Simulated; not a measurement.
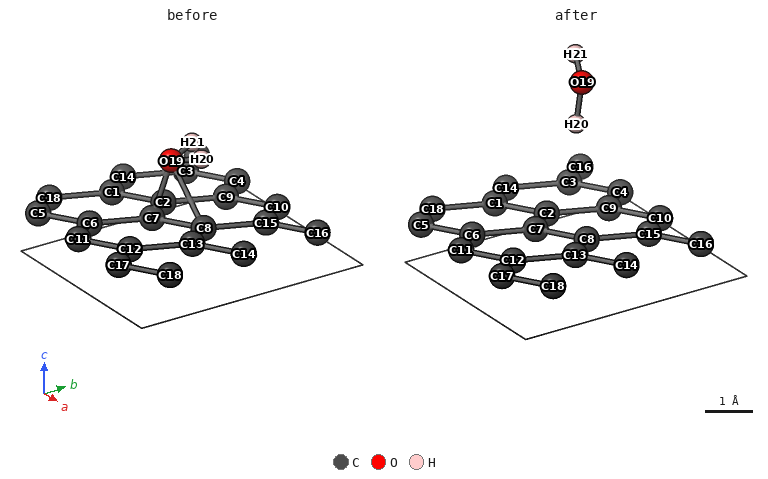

The structure of a slab of composition H$_{2}$C$_{18}$O before (left) and after (right) a relaxation, at one scale.

A ball-and-stick model of the cell of the calculation, outlined in the plane, without the vacuum (origin shifted), seen slightly off an axis.

It is H2O on graphene monolayer, set down by a guess. The run was meant to prepare an end point of a later path (molecule hop) calculation, from a guessed geometry; whether the relaxed structure still is that end point isn't judged here.

Theory: DFT PBEsol, scalar-relativistic, plane waves, PAW.

Input
```yaml
crystal:
  lattice:
    - [7.398, 0.0, 0.0]
    - [-3.699, 6.406856, 0.0]
    - [0.0, 0.0, 12.0]
  atoms:
    - { symbol: C, position: [0.0, 0.0, 0.0833333] }
    - { symbol: C, position: [0.2222222, 0.1111111, 0.0833333] }
    - { symbol: C, position: [0.0, 0.3333333, 0.0833333] }
    - { symbol: C, position: [0.2222222, 0.4444444, 0.0833333] }
    - { symbol: C, position: [0.0, 0.6666667, 0.0833333] }
    - { symbol: C, position: [0.2222222, 0.7777778, 0.0833333] }
    - { symbol: C, position: [0.3333333, 0.0, 0.0833333] }
    - { symbol: C, position: [0.5555556, 0.1111111, 0.0833333] }
    - { symbol: C, position: [0.3333333, 0.3333333, 0.0833333] }
    - { symbol: C, position: [0.5555556, 0.4444444, 0.0833333] }
    - { symbol: C, position: [0.3333333, 0.6666667, 0.0833333] }
    - { symbol: C, position: [0.5555556, 0.7777778, 0.0833333] }
    - { symbol: C, position: [0.6666667, 0.0, 0.0833333] }
    - { symbol: C, position: [0.8888889, 0.1111111, 0.0833333] }
    - { symbol: C, position: [0.6666667, 0.3333333, 0.0833333] }
    - { symbol: C, position: [0.8888889, 0.4444444, 0.0833333] }
    - { symbol: C, position: [0.6666667, 0.6666667, 0.0833333] }
    - { symbol: C, position: [0.8888889, 0.7777778, 0.0833333] }
    - { symbol: O, position: [0.4152359, 0.0412521, 0.195] }
    - { symbol: H, position: [0.5606401, 0.0989923, 0.2116667] }
    - { symbol: H, position: [0.3861966, 0.1510232, 0.2116667] }
basis:
  ecutwfc: 420.0
kpoints:
  mp_grid: { grid: [2, 2, 1] }
hamiltonian:
  xc: pbesol
scf:
  occupations: { method: gaussian, width: 0.05 }
  lower_state_search: "off"
relax:
  f_tol: 0.03
  max_steps: 60
  adjacent_minimum: "off"
```

Launched with:
```bash
dft run input.yaml --threads 1 --pin off --max-ram 3072MiB --backend cpu --events-out ev --progress --plain --runs-dir out
```

What changed between the two?

Answer. The largest move relative to the structure's centre is that of H21, 2.01 Å along the normal (+c). By element the largest moves are H 2.01 Å, O 1.89 Å, C 0.25 Å. The lattice vectors keep their values. Some distances before and after: C7–O19 1.439 → 3.553 Å, C8–O19 1.614 → 3.380 Å, C10–C17 1.424 → 1.441 Å, O19–H20 0.959 → 0.973 Å. Near contacts open: C7–O19 (1.44 → 3.55 Å), C8–O19 (1.61 → 3.38 Å). After 30 accepted moves (38 points after the start) the energy has fallen by 7.593 eV per cell of the calculation. The largest force component goes from 14 to 0.022 eV/Å. The line search rejected the trial steps at points 11, 14, 15, 19, 21, 29, 34 of the run, counted from 0. 1 step only repeated the SCF at the same geometry. The forces were under the threshold at step 28 (counted from 0), but the run went on from there.

Limits of the set-up: the periodic images lie only 7.4 Å apart, so the values are limited by the cell's size.

Cost: the PBEsol relaxation behind this (21 atoms in its input) took 2.5 min of wall time on one thread of AMD EPYC 9B14 (Zen 4), with a peak memory of 0.8 GiB. The host was shared, so the time is rough. The program was a development build.
